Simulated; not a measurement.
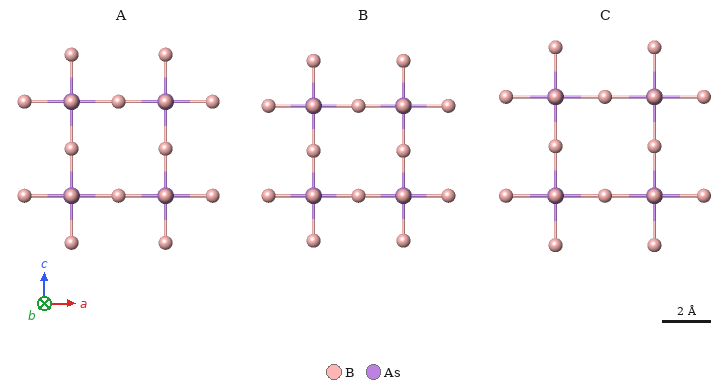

3 geometries from one relaxation of a crystal of B3As (a generated structure, set up in Pm-3m) (coarse preliminary run), in shuffled order. Style: ball-and-stick. Shown: the cell of the calculation, along the b axis.

Theory: DFT PBE, scalar-relativistic, plane waves, PAW. Set-up: plane-wave cutoff 420 eV; k-point mesh 4 × 4 × 4; occupations gaussian; smearing width 0.1 eV; no spin polarisation; cell and atoms relaxed; force threshold 0.04 eV/Å; at most 70 steps.

### Put them in the order of the run, from the start to the converged end.

B, A, C. They are steps 0, 1, 7, at +350 meV per atom, +79.2 meV per atom relative to the last. The atoms keep their places relative to the cell (all moves are under 0.005 Å). Cell: a = b = c 3.765 → 4.141 Å (+10.0 %). Volume +33.1 %. Some distances before and after: As–B 1.883 → 2.071 Å. The space group stays Pm-3m (No. 221). Over 5 accepted moves (7 points after the start) the energy falls by 350 meV per atom. All forces vanish by symmetry, so only the cell relaxes. Pressure: 34.79 GPa at the start and 0.02 GPa at the end. The SCF was repeated twice at an unchanged geometry on a basis and grid sized afresh for the cell, which shifted the energy by 8.6 meV per atom at most. Cost: 18 s on 1 thread of Intel(R) Xeon(R) Processor @ 2.50GHz (Skylake/Cascade Lake), with other jobs on the host, peak memory 0.34 GiB.

Limits of the set-up: the k-point mesh may be coarse for a cell with partly filled bands.
